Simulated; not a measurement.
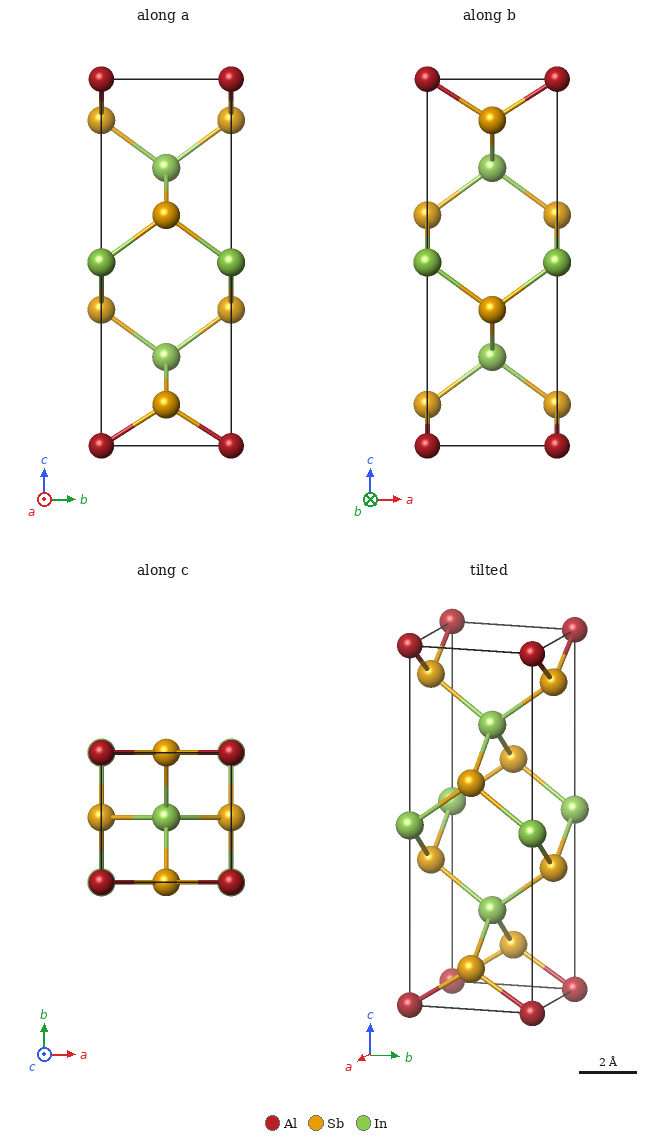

The figure gives a ball-and-stick picture of the atoms, viewed along the a axis, along the b axis, along the c axis and slightly off an axis. Lines trace the edges of the conventional unit cell.

Lattice parameters: a = 4.6201 Å, b = 4.6201 Å, c = 13.0587 Å, α = 90.000°, β = 90.000°, γ = 90.000°.

Put the structure into a CIF with its space group and independent sites, with free fractional coordinates to two decimals.

```cif
data_structure
_symmetry_space_group_name_H-M 'P -4 m 2'
_symmetry_Int_Tables_number 115
_cell_length_a 4.6201
_cell_length_b 4.6201
_cell_length_c 13.0587
_cell_angle_alpha 90.000
_cell_angle_beta 90.000
_cell_angle_gamma 90.000
_cell_volume 278.75
loop_
_atom_site_label
_atom_site_type_symbol
_atom_site_symmetry_multiplicity
_atom_site_Wyckoff_symbol
_atom_site_fract_x
_atom_site_fract_y
_atom_site_fract_z
_atom_site_occupancy
Al1 Al 1 a 0.00 0.00 0.00 1
Sb1 Sb 2 g 0.00 0.50 0.11 1
In1 In 2 f 0.50 0.50 0.24 1
Sb2 Sb 2 g 0.50 0.00 0.37 1
In2 In 1 d 0.00 0.00 0.50 1
```

Origin of the cell: a structure type filled with these elements by a generator (whether the compound takes this form wasn't checked). It was relaxed with DFT, PBE, plane waves, PAW.

Run time: the PBE relaxation behind this (8 atoms in its input) took 14 s of wall time on 4 threads of Intel Xeon 6975P-C (Granite Rapids), with a peak memory of 0.89 GiB. The command was `dft run input.yaml --threads 4 --pin off --max-ram 6451MiB --backend cpu --events-out ev --progress --plain --runs-dir out`. The host was shared, and the program was a development build.
